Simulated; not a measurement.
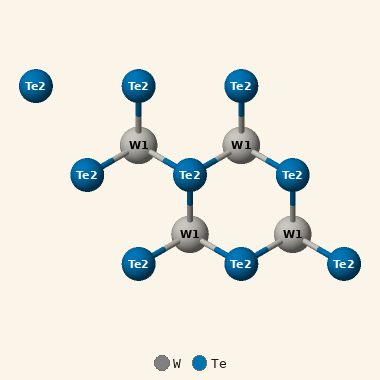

The system is S on a two-dimensional sheet of Te₂W of the 1H type (3 atoms of substrate and one adsorbate in a 1 × 1 cell); the picture shows it without the atoms that are moved over the map. S is moved over the surface cell; relaxed at each place: the height of the adsorbate's atoms; substrate rigid; the origin of the map has the adsorbate above Te2. Places are given modulo a cell vector. The map is drawn in real space over the plane of the surface. The grid has 6 × 6 points; 10 points were computed and 26 follow by symmetry. Energies are in meV, from the lowest grid point. With one adsorbate in each 1 × 1 cell, its nearest image is 3.5 Å away, so neighbouring adsorbates interact. All numbers below come from DFT PBE+D3(BJ), scalar-relativistic, plane waves, PAW. Settings: cutoff 420 eV, k-mesh 9×9×1, gaussian smearing 0.05 eV, spin-polarised.

Range: position of S4 along the first surface vector from 0.000 to 0.833; position of S4 along the second surface vector from 0.000 to 0.833.

Question: What landscape does the calculation give?

Answer: The lowest grid point is at (1/6, 3/6) of the cell vectors [nearest 1 Te at 2.43 Å]. The highest grid point, a threefold hollow over a second-layer W atom, (4/6, 2/6) of the cell vectors, lies 637 meV above the lowest. At the lowest point the adsorbate has 1 Te at 2.43 Å as nearest neighbours, at the highest 3 Te at 2.79 Å. Its relaxed height above the top atom is 1.87 Å at the lowest and 1.92 Å at the highest point.

```
second ↓, first →  0/6  1/6  2/6  3/6  4/6  5/6
              5/6  167  116    0    0  116  167
              4/6  133    0   61    0  133  205
              3/6  144    0    0  144  317  317
              2/6  133  116  133  317  637  317
              1/6  167  167  205  317  317  205
              0/6  163  167  133  144  133  167
```

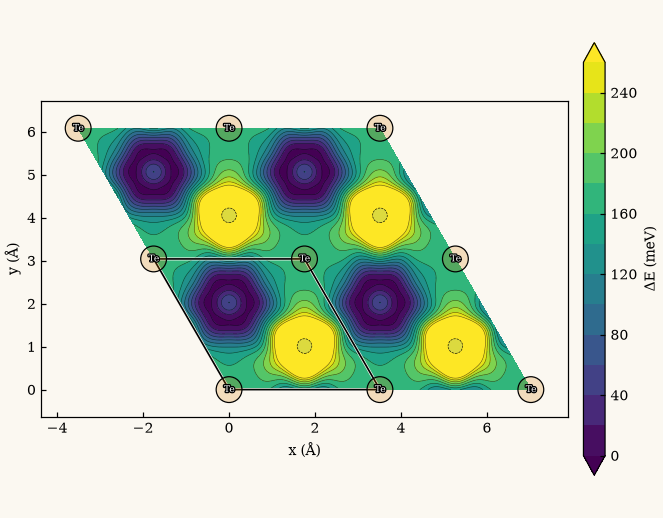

The picture shows filled contours, labelled circles for the atoms of the top layer and small ones for the second layer, the outline of one cell of the 2 × 2 shown, one colour for all values above the top of the scale. Between grid points the surface is interpolated.

The whole map (10 points run) took 21 min on 1 thread of AMD EPYC 7R43 64-Core Processor (Zen 3), on a shared host.

PAW datasets: the set soft_1.
